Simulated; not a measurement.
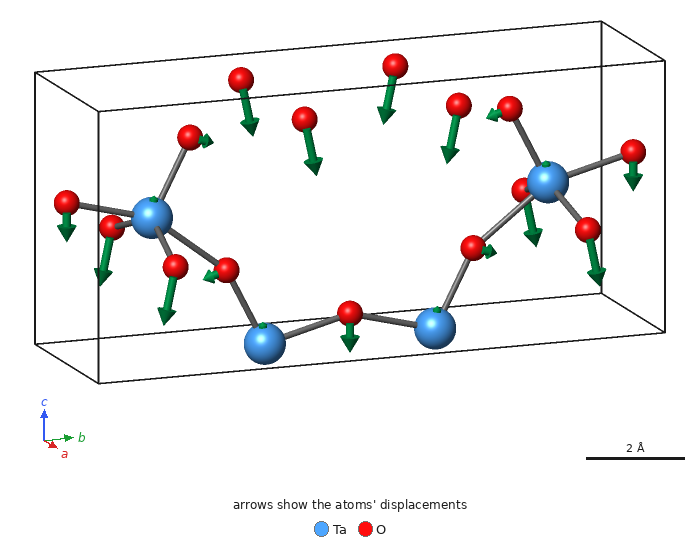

One vibrational mode of solid Ta2O5 (a generated structure) at the zone centre. The green arrows give the relative displacements of the atoms. A ball-and-stick model of the conventional cell (2 times the calculation's cell), seen slightly off an axis. Lengths and directions refer to the drawn axes.

These are results of an electronic-structure code, DFT PBE, scalar-relativistic, plane waves, PAW, not measurements.

Input file:
```yaml
crystal:
  lattice:
    - [3.6603487361, 0.0, 0.0]
    - [0.0, 6.2125481834, 2.869172605]
    - [0.0, -6.2125481834, 2.869172605]
  atoms:
    - { symbol: Ta, position: [0.5, 0.3408355578, 0.6415525969] }
    - { symbol: Ta, position: [0.5, 0.6415525969, 0.3408355578] }
    - { symbol: O, position: [0.0, 0.460835278, 0.7330920121] }
    - { symbol: O, position: [0.5, 0.4085331648, 0.4085331648] }
    - { symbol: O, position: [0.5, 0.4263272468, -0.0093789799] }
    - { symbol: O, position: [0.5, -0.0093789799, 0.4263272468] }
    - { symbol: O, position: [0.0, 0.7330920121, 0.460835278] }
basis:
  ecutwfc: 420
kpoints:
  mp_grid: { grid: [6, 6, 6] }
hamiltonian:
  xc: pbe
scf:
  occupations: { method: fixed }
output:
  eigenvalues: true
phonons:
  method: dfpt
  dielectric: true
  rigid_motions: translations
  eigenvectors: true
  qmesh: [2, 1, 1]
  temperatures: { t_max: 1000, t_step: 100 }
  qpath:
    path:
      - [[0.0, 0.0, 0.0], [0.0, 0.5, -0.5], [0.0, 0.30332291, -0.69667709]]
      - [[0.0, -0.30332291, -0.30332291], [0.0, 0.0, 0.0], [-0.5, 0.0, 0.0], [-0.5, -0.30332291, -0.30332291]]
      - [[-0.5, 0.30332291, -0.69667709], [-0.5, 0.5, -0.5], [0.0, 0.5, -0.5]]
      - [[0.0, 0.0, 0.0], [0.0, 0.0, -0.5], [-0.5, 0.0, -0.5], [-0.5, 0.0, 0.0], [-0.5, 0.5, -0.5]]
    npoints: 8
```

Command:
```bash
dft run input.yaml --threads 1 --pin off --max-ram 2560MiB --backend cpu --events-out ev --progress --plain --runs-dir out
```

Frequencies are those without the non-analytic (LO–TO) term.

Q: Give the symmetry, activity and frequency of this mode.

A: This is the A₁ mode at 412 cm⁻¹, optical level 13 of 18, counted from below, infrared- and Raman-active by symmetry. It mainly bends the O–Ta bonds; the kinetic energy is shared as O 88 %, Ta 12 %. Its infrared intensity is 3 (D/Å)²/amu.

Time and hardware: the PBE phonon run behind this needed 24 min on one thread of Arm Neoverse V2, with a peak memory of 2.1 GiB. The host was shared with other jobs. The program was a development build.
